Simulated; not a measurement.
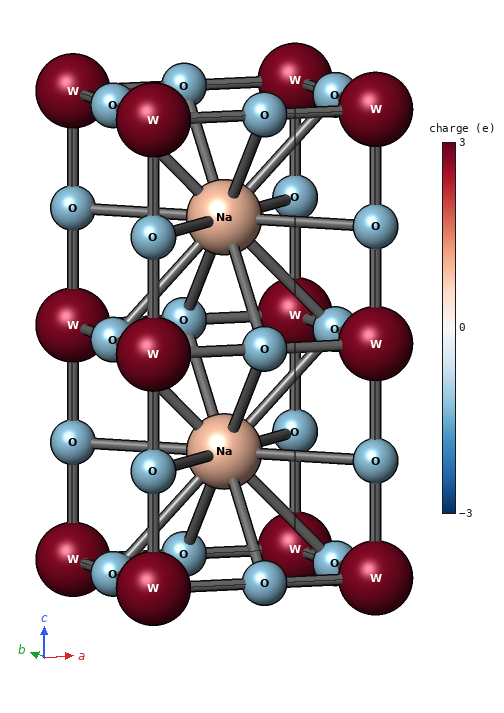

The crystal in a ball-and-stick representation, seen slightly off an axis. The simulation cell is drawn as a box. The atoms of this NaWO₃ cell are coloured by their Bader charge.

Electronic-structure method: DFT, PAW plane waves, r2SCAN. Parameters: a 500 eV plane-wave basis, k-points on a 5×5×3 grid, Fermi-Dirac smearing of 0.1 eV, collinear spins. The pressure of the cell is -20 GPa.

Which atoms are positive and which negative?

Answer. Most positive: W; most negative: O. Charges: about Na +0.9 e; W +2.8 e; O -1.2 e.

The geometry is that of a generated cell, made by putting these elements into a known structure type (the compound may or may not exist in this form), without relaxation. The program was used for an electronic-structure calculation on it.

At this level of theory the cell isn't at rest (stretched, at -20 GPa), so its distances can differ from those at equilibrium, the more so the softer the solid.

Cost: the run behind this (10 atoms in its input) took 1.8 min of wall time on 2 threads (processor not recorded). The program was a development build.
